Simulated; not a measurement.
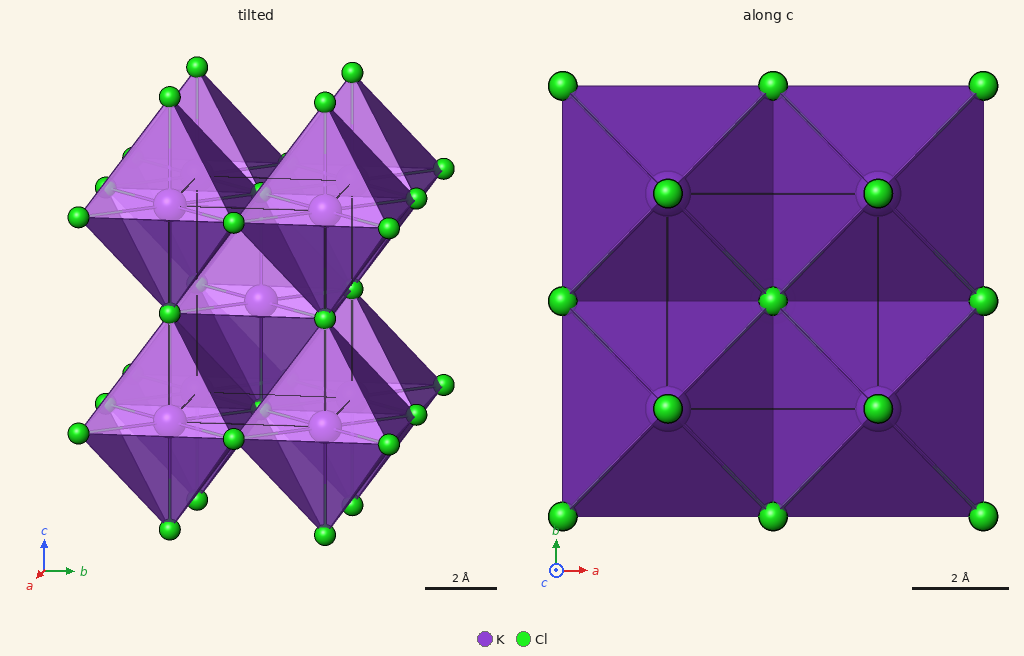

This polyhedral model is shown slightly off an axis and along the c axis. The conventional unit cell is drawn as a box. Some atoms of the next cells are drawn as well.

KCl, space group Immm (No. 71), a = 4.395 Å, b = 4.500 Å, c = 6.290 Å, α = 90.00°, β = 90.00°, γ = 90.00°. Origin of the cell: a structure type filled with these elements by a generator (whether the compound takes this form wasn't checked). The cell was then strained or its atoms displaced on purpose. The program was used for an electronic-structure calculation on it.

This one geometry was computed with an electronic-structure code (DFT, plane waves, PAW) at three levels of theory: PBE, r2SCAN and HSE06. It was relaxed with r2SCAN and then strained.

Question: How does the band gap change with the level of theory?

Answer: PBE: a gap of 5.17 eV, direct; r2SCAN: a gap of 5.81 eV, direct; HSE06: a gap of 6.48 eV, direct.

Question: Collect the results in a table.

Answer:
| level | cutoff (eV) | k-mesh of the run's cell | gap (eV) | pressure (GPa) |
| --- | --- | --- | --- | --- |
| PBE | 420 | 8×8×8 | 5.17 | 0.8 |
| r2SCAN | 500 | 8×8×8 | 5.81 | 0.0 |
| HSE06 | 420 | 6×6×6 | 6.48 | 0.5 |

Gaps are taken on the k-mesh, the band path or extra points of each run.

Wall time of the runs with 2 atoms in the input: PBE single point, 0.77 s; r2SCAN single point, 1.8 s; HSE06 single point, 23 s. They ran on 4 threads (processor not recorded). Launch command: `dft run input.yaml --threads 4 --pin off --max-ram 3686MiB --backend cpu --events-out ev --progress --plain --runs-dir out`. The times give a sense of scale, and aren't a controlled comparison. The program was a development build.
